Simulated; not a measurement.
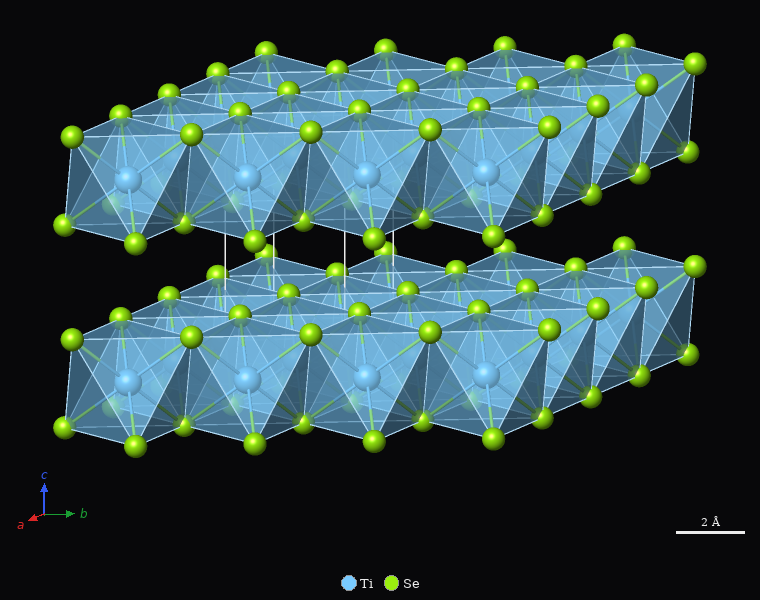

**Figure 1.** The structure (polyhedral view of the cell of the calculation, repeated 3 × 3 × 1, seen slightly off an axis; polyhedra are completed across the faces of the cell). An atom can appear more than once, as a periodic image.

**Run report: TiSe₂, single-point calculation (part 1 of 2)**

TiSe₂ (P-3m1, 3 atoms in the cell), computed with DFT, HSE06, plane waves, PAW, no spin polarisation (unnamed code).

The structure was built on a prototype by a generator. The geometry comes from this level: r2scan-rvv10. Figures and captions count atoms from 1; the log counts them from 0 in places.

**Input**
```yaml
crystal:
  lattice:
    - [3.5407886259, 0.0, 0.0]
    - [-1.770394313, 3.0664128995, 0.0]
    - [0.0, 0.0, 6.0906296643]
  atoms:
    - { symbol: Ti, position: [0.0, 0.0, 0.0] }
    - { symbol: Se, position: [0.3333333333, 0.6666666667, 0.2499867423] }
    - { symbol: Se, position: [0.6666666667, 0.3333333333, 0.7500132577] }
kpoints:
  mp_grid: { grid: [6, 6, 4] }
  band_path:
    path:
      - [0.0, 0.0, 0.0]
      - [0.5, 0.0, 0.0]
      - [0.3333333333, 0.3333333333, 0.0]
      - [0.0, 0.0, 0.5]
      - [0.5, 0.0, 0.5]
      - [0.3333333333, 0.3333333333, 0.5]
      - [0.0, 0.0, 0.05]
    npoints: 1
hamiltonian:
  xc: hse06
scf:
  occupations: { method: fermi_dirac, width: 0.02 }
  n_extra_bands: 4
output:
  forces: true
  stress: true
  eigenvalues: true
```

Run on 2 threads of Arm Neoverse V1, 24 GiB of memory available, shared host.

Launch command:
```bash
dft run input.yaml --threads 2 --pin off --max-ram 2211MiB --backend cpu --events-out ev --progress --plain --runs-dir out
```

**What the program printed**
```
Warning: output.stress: scf.convergence.dr2_threshold = 1e-7 eV (the SCF's general default) is looser than the 3e-10 eV advised for a printed stress (1e-10 eV for each atom of the cell: 3). What an SCF threshold leaves in a stress goes as its square root, and in the free energy as the threshold itself, and one threshold admits the most on a small cell: of the crystals measured, under no hybrid functional and no lock of the moments, on runs that ended without the residual-converged pass, on stresses that held no estimate of that error, the worst erred by over 100 MPa in a component at 1e-7 eV an atom and by under 5 at 1e-10. Set scf.convergence.dr2_threshold to 3e-10 eV or tighter. The threshold is an SCF's pass mark: one that does not reach it within its budget of iterations ends unconverged, or closes short of it on a stop that the run arms, and scf.convergence.dr2_threshold's page says what that costs each kind of run
Warning: output.stress: scf.exx.energy_threshold = 1e-6 eV is looser than the 3e-8 eV advised for a stress under a hybrid functional (1e-8 eV for each atom of the cell: 3). Every SCF of the exchange loop can meet its threshold on dr2 while the loop round them stops early: no threshold on dr2 bounds what that leaves in the stress. Set scf.exx.energy_threshold to 3e-8 eV or tighter. The threshold is the loop's pass mark: a loop that does not reach it within its budget of cycles ends unconverged, and scf.exx.energy_threshold's page has the law
scf.n_extra_bands = 4 over 22 filled bands (N_el = 44.0): the run solves 26 bands
Engine: dft, aarch64-unknown-linux-gnu
Pseudopotentials: kind: paw
Pseudopotential: Ti, paw, valence charge 12, recommended cutoff 420 eV (normal), Ti.paw
Pseudopotential: Se, paw, valence charge 16, recommended cutoff 420 eV (normal), Se.paw
Functional definition: HSE06
  parameter a = 0.25
  parameter omega = 0.11/bohr
  exchange = pbe_x - a*pbe_x_sr(omega) + a*exact_x_sr(omega)
  correlation = pbe_c
Crystal: 3 atoms, lattice volume = 66.129 Å³
Basis set: ecut = 420 eV, 1287 PW (Γ), exchange–correlation on 48×48×90 points (8 copies of the dense FFT grid, shifted against one another)
Bands: 26, of which v1, the nominal top of the filled ones, is band 22 counted from 1 (21 counted from 0)
Symmetry: 12 space group operations
Space group: P-3m1 (ITA 164), of the structure as read, at distance tolerance 4.0e-5 Å
k-points: 24 of 144
Non-local potential: Ti, projectors of the file, l = 0: 3, l = 1: 2, l = 2: 3, l = 3: 1
Non-local potential: Se, projectors of the file, l = 0: 2, l = 1: 2, l = 2: 3, l = 3: 1
PAW form: soft (Blöchl's): semilocal exchange-correlation on the pseudo side does not see the compensation charge
PAW frozen core: Ti, regenerated for the run's functional, and the local potential with it (the file was generated under x = pbe(κ = 0.804, μ = 0.2195149727645171), c = pbe(β = 0.06672455060314922))
PAW frozen core: Se, regenerated for the run's functional, and the local potential with it (the file was generated under x = pbe(κ = 0.804, μ = 0.2195149727645171), c = pbe(β = 0.06672455060314922))
PAW one-centre angular grid: Ti, 590 points (default); XC on 64 Gauss nodes
PAW one-centre angular grid: Se, 590 points (default); XC on 64 Gauss nodes
Initial density: superposition of atomic densities (neutral atoms: chi_scale 0, normalization atom), corrected by the library's trained network
Initial wavefunctions: pseudopotential atomic-orbital guess
Functional: x = pbe(κ = 0.804, μ = 0.2195149727645171), c = pbe(β = 0.06672455060314922), warm-up for x = pbe(κ = 0.804, μ = 0.2195149727645171) + 0.25 (exact − pbe) at short range (hse, ω = 0.20786987370883472 Å⁻¹), c = pbe(β = 0.06672455060314922); HSE06 as pw.x's `hse` composes it (authors' and Libxc's form: `xc: wpbeh`)
SCF iter   1: F=—  HF=-13441.166129 eV  |F-HF|=—  |Δ(HF+E_count)|=         —  Δρ=2.43e-3  dr2=6.67e-3  ethr=1.77e-3  ⟨swp⟩=5.2  Hψ=2283  notcnv=0
preconditioner: auto → Kerker (q_TF=auto, 2.549 Å⁻¹)  [metal: Δε(μ)=0.005 eV  Ē_g=6.814 eV  σ=0.020 eV  W_gap=0.06  n_scr=22 (ndim 8)  ℏωp=18.3 eV  f_vac=0.044  D(μ)=2.25/eV (n_scr^D=22)]
SCF iter   2: F=—  HF=-13441.166398 eV  |F-HF|=—  |Δ(HF+E_count)|=   2.69e-4  Δρ=1.38e-3  dr2=1.09e-3  ethr=1.52e-5  ⟨swp⟩=4.5  Hψ=1630  notcnv=0
SCF iter   3: F=—  HF=-13441.166484 eV  |F-HF|=—  |Δ(HF+E_count)|=   8.62e-5  Δρ=6.36e-4  dr2=2.84e-4  ethr=2.48e-6  ⟨swp⟩=4.1  Hψ=1544  notcnv=0
SCF iter   4: F=—  HF=-13441.166604 eV  |F-HF|=—  |Δ(HF+E_count)|=   1.19e-4  Δρ=2.28e-4  dr2=5.28e-5  ethr=6.46e-7  ⟨swp⟩=3.0  Hψ=1249  notcnv=0
SCF iter   5: F=—  HF=-13441.166612 eV  |F-HF|=—  |Δ(HF+E_count)|=   8.33e-6  Δρ=7.11e-5  dr2=7.23e-6  ethr=1.20e-7  ⟨swp⟩=3.2  Hψ=1372  notcnv=0
SCF iter   6: F=—  HF=-13441.166614 eV  |F-HF|=—  |Δ(HF+E_count)|=   1.80e-6  Δρ=2.55e-5  dr2=1.12e-6  ethr=1.64e-8  ⟨swp⟩=4.0  Hψ=1439  notcnv=0
SCF iter   7: F=—  HF=-13441.166614 eV  |F-HF|=—  |Δ(HF+E_count)|=   2.32e-7  Δρ=1.40e-5  dr2=2.56e-7  ethr=2.54e-9  ⟨swp⟩=4.2  Hψ=1463  notcnv=0
iter 8 solved again at ethr=3.90e-11 eV; its pass at ethr=5.83e-10 eV (dr2=1.72e-8 eV) is discarded
SCF iter   8: F=—  HF=-13441.166614 eV  |F-HF|=—  |Δ(HF+E_count)|=   6.01e-8  Δρ=3.37e-6  dr2=1.61e-8  ethr=3.90e-11  ⟨swp⟩=4.4  Hψ=2831  notcnv=0
SCF iter   9: F=—  HF=-13441.166614 eV  |F-HF|=—  |Δ(HF+E_count)|=   2.98e-9  Δρ=1.64e-6  dr2=3.58e-9  ethr=3.66e-11  ⟨swp⟩=3.0  Hψ=1302  notcnv=0
SCF iter  10: F=-13441.166614 eV  HF=-13441.166614 eV  |F-HF|=4.37e-11  |Δ(HF+E_count)|=  8.26e-10  Δρ=5.26e-7  dr2=2.68e-10  ethr=8.14e-12  ⟨swp⟩=3.0  Hψ=1287  notcnv=0
SCF 1 converged in 10 iterations: F = -13441.166614 eV  dr2 = 2.68e-10
  greatest PAW one-centre occupation: 1.000 electrons in one spin orbital (limit 2), on the Se atom at site 2 (counted from 0), in its partial waves of l = 2
Initial density: handed on by an earlier stage of this run
Initial wavefunctions: those handed on with the density
Functional: x = pbe(κ = 0.804, μ = 0.2195149727645171) + 0.25 (exact − pbe) at short range (hse, ω = 0.20786987370883472 Å⁻¹), c = pbe(β = 0.06672455060314922); HSE06 as pw.x's `hse` composes it (authors' and Libxc's form: `xc: wpbeh`)
Exchange kernel: α = 0.2500, screened, ω = 0.2079 Å⁻¹, Wigner–Seitz truncation, v(0) = 1046.1224 eV·Å³, q-mesh 6×6×4, nearest image of the exchange supercell L = 21.24 Å, pair-density grid 18×18×27, without the augmentation charges, whose exchange is taken in its separable form by FFT convolution over the k-point mesh (sized by the pseudopotential files, 24×24×45 at the most), smooth part of the exact exchange by density-matrix convolution
Frozen-core exchange: fock
iter 1 solved again at ethr=2.42e-3 eV; its pass at ethr=1.00e-1 eV (dr2=1.06e0 eV) is discarded
SCF iter   1: F=—  HF=-13443.988576 eV  |F-HF|=—  |Δ(HF+E_count)|=         —  Δρ=3.18e-2  dr2=1.34e0  ethr=2.42e-3  ⟨swp⟩=4.0  Hψ=2719  notcnv=0
eigensolver tolerance schedule calibrated: the retry pair's looser diagonalisation under-reported the residual by θ = 0.19 (0.12/decade); ethr = c·dr2/N_el runs at the constant in force after the calibration composes with the one it found (an armed cap, an earlier calibration), c = 7.2e-2
preconditioner: auto → none  [insulator: Δε(μ)=0.365 eV  Ē_g=8.702 eV  σ=0.020 eV  W_gap=1.00  n_scr=22 (ndim 8)  ℏωp=18.3 eV  f_vac=0.045  D(μ)=0.00/eV (n_scr^D=0)]
SCF iter   2: F=—  HF=-13444.356127 eV  |F-HF|=—  |Δ(HF+E_count)|=   3.68e-1  Δρ=6.06e-2  dr2=5.72e0  ethr=2.16e-3  ⟨swp⟩=5.0  Hψ=1839  notcnv=0  recentre
Mixer restart at iter 2: flushing history
SCF iter   3: F=—  HF=-13443.777369 eV  |F-HF|=—  |Δ(HF+E_count)|=   5.79e-1  Δρ=1.65e-2  dr2=4.30e-1  ethr=2.16e-3  ⟨swp⟩=5.0  Hψ=1726  notcnv=0
SCF iter   4: F=—  HF=-13443.781773 eV  |F-HF|=—  |Δ(HF+E_count)|=   4.40e-3  Δρ=1.90e-2  dr2=6.64e-1  ethr=5.72e-4  ⟨swp⟩=4.7  Hψ=1722  notcnv=0
SCF iter   5: F=—  HF=-13443.716870 eV  |F-HF|=—  |Δ(HF+E_count)|=   6.49e-2  Δρ=3.84e-3  dr2=1.11e-1  ethr=5.72e-4  ⟨swp⟩=4.0  Hψ=1557  notcnv=0
SCF iter   6: F=—  HF=-13443.715981 eV  |F-HF|=—  |Δ(HF+E_count)|=   8.89e-4  Δρ=2.71e-3  dr2=1.13e-1  ethr=1.62e-5  ⟨swp⟩=4.6  Hψ=1696  notcnv=0
SCF iter   7: F=—  HF=-13443.714863 eV  |F-HF|=—  |Δ(HF+E_count)|=   1.12e-3  Δρ=5.36e-4  dr2=1.27e-4  ethr=1.29e-5  ⟨swp⟩=3.9  Hψ=1403  notcnv=0
SCF iter   8: F=—  HF=-13443.714874 eV  |F-HF|=—  |Δ(HF+E_count)|=   1.13e-5  Δρ=2.71e-4  dr2=4.84e-5  ethr=2.10e-7  ⟨swp⟩=4.6  Hψ=1829  notcnv=0
SCF iter   9: F=—  HF=-13443.714874 eV  |F-HF|=—  |Δ(HF+E_count)|=   2.86e-7  Δρ=2.02e-4  dr2=3.86e-5  ethr=7.96e-8  ⟨swp⟩=3.0  Hψ=1395  notcnv=0
SCF iter  10: F=—  HF=-13443.714867 eV  |F-HF|=—  |Δ(HF+E_count)|=   7.03e-6  Δρ=8.18e-5  dr2=4.60e-6  ethr=6.35e-8  ⟨swp⟩=3.3  Hψ=1190  notcnv=0
SCF iter  11: F=—  HF=-13443.714865 eV  |F-HF|=—  |Δ(HF+E_count)|=   2.39e-6  Δρ=1.56e-5  dr2=1.07e-7  ethr=7.57e-9  ⟨swp⟩=4.0  Hψ=1611  notcnv=0
SCF iter  12: F=-13443.714866 eV  HF=-13443.714865 eV  |F-HF|=8.55e-7  |Δ(HF+E_count)|=   1.21e-7  Δρ=1.67e-6  dr2=1.89e-9  ethr=1.75e-10  ⟨swp⟩=3.5  Hψ=1817  notcnv=0
SCF 2 converged in 12 iterations: F = -13443.714866 eV  dr2 = 1.89e-9
  Residual-converged pass: ⟨swp⟩=2.8  Hψ=1132  notcnv=0  max |occ|·‖R‖ = 6.6e-6 eV (tolerance 6.7e-6 eV)  dr2=2.24e-9  dr2_onsite=1.48e-9  max |Δocc| = 3.0e-12
hybrid outer 1: dexx = +4.125e-2 eV, tail = 4.51e-2 eV
Exchange kernel: α = 0.2500, screened, ω = 0.2079 Å⁻¹, Wigner–Seitz truncation, v(0) = 1046.1224 eV·Å³, q-mesh 6×6×4, nearest image of the exchange supercell L = 21.24 Å, pair-density grid 18×18×27, without the augmentation charges, whose exchange is taken in its separable form by FFT convolution over the k-point mesh (sized by the pseudopotential files, 24×24×45 at the most), smooth part of the exact exchange by density-matrix convolution
Frozen-core exchange: fock
SCF iter   1: F=—  HF=-13443.791791 eV  |F-HF|=—  |Δ(HF+E_count)|=         —  Δρ=1.04e-2  dr2=1.57e-1  ethr=5.13e-4  ⟨swp⟩=4.0  Hψ=1343  notcnv=0
preconditioner: auto → none  [insulator: Δε(μ)=0.081 eV  Ē_g=7.965 eV  σ=0.020 eV  W_gap=0.62  n_scr=22 (ndim 8)  ℏωp=18.3 eV  f_vac=0.048  D(μ)=1.56/eV (n_scr^D=10)]
SCF iter   2: F=—  HF=-13443.772177 eV  |F-HF|=—  |Δ(HF+E_count)|=   1.96e-2  Δρ=8.40e-4  dr2=1.99e-3  ethr=3.40e-4  ⟨swp⟩=3.7  Hψ=1382  notcnv=0
SCF iter   3: F=—  HF=-13443.772533 eV  |F-HF|=—  |Δ(HF+E_count)|=   3.55e-4  Δρ=5.82e-4  dr2=2.38e-4  ethr=4.19e-7  ⟨swp⟩=5.3  Hψ=1934  notcnv=0
SCF iter   4: F=—  HF=-13443.772491 eV  |F-HF|=—  |Δ(HF+E_count)|=   4.18e-5  Δρ=1.18e-4  dr2=1.15e-5  ethr=4.19e-7  ⟨swp⟩=3.5  Hψ=1309  notcnv=0
SCF iter   5: F=—  HF=-13443.772490 eV  |F-HF|=—  |Δ(HF+E_count)|=   6.00e-7  Δρ=1.69e-5  dr2=1.43e-7  ethr=2.61e-8  ⟨swp⟩=3.9  Hψ=1344  notcnv=0
SCF iter   6: F=—  HF=-13443.772491 eV  |F-HF|=—  |Δ(HF+E_count)|=   1.46e-7  Δρ=8.89e-6  dr2=1.90e-8  ethr=3.25e-10  ⟨swp⟩=4.2  Hψ=2059  notcnv=0
SCF iter   7: F=—  HF=-13443.772491 eV  |F-HF|=—  |Δ(HF+E_count)|=   9.21e-9  Δρ=2.41e-6  dr2=3.48e-9  ethr=4.31e-11  ⟨swp⟩=3.4  Hψ=1617  notcnv=0
SCF iter   8: F=—  HF=-13443.772491 eV  |F-HF|=—  |Δ(HF+E_count)|=   1.73e-9  Δρ=5.34e-7  dr2=1.85e-10  ethr=7.90e-12  ⟨swp⟩=3.0  Hψ=1591  notcnv=0
SCF iter   9: F=-13443.772491 eV  HF=-13443.772491 eV  |F-HF|=1.46e-11  |Δ(HF+E_count)|=  1.76e-10  Δρ=8.50e-8  dr2=6.59e-12  ethr=1.00e-12  ⟨swp⟩=3.2  Hψ=1592  notcnv=0
SCF 3 converged in 9 iterations: F = -13443.772491 eV  dr2 = 6.59e-12
  Residual-converged pass: ⟨swp⟩=3.0  Hψ=1224  notcnv=0  max |occ|·‖R‖ = 2.7e-7 eV (tolerance 2.7e-7 eV)  dr2=8.87e-12  dr2_onsite=5.64e-12  max |Δocc| = 7.9e-13
hybrid outer 2: dexx = +1.079e-3 eV, tail = 5.99e-4 eV, Δε = 1.88e-1 eV (about 4.79e-2 eV left of the loop's levels), ΔF = 3.06e-1 eV/Å (tail 3.26e-1)
Exchange kernel: α = 0.2500, screened, ω = 0.2079 Å⁻¹, Wigner–Seitz truncation, v(0) = 1046.1224 eV·Å³, q-mesh 6×6×4, nearest image of the exchange supercell L = 21.24 Å, pair-density grid 18×18×27, without the augmentation charges, whose exchange is taken in its separable form by FFT convolution over the k-point mesh (sized by the pseudopotential files, 24×24×45 at the most), smooth part of the exact exchange by density-matrix convolution
Frozen-core exchange: fock
```

Run time: the HSE06 single point behind this (3 atoms in its input) took 2 min (wall time) on 2 threads of Arm Neoverse V1. The machine was shared, and the unnamed code was a development build.
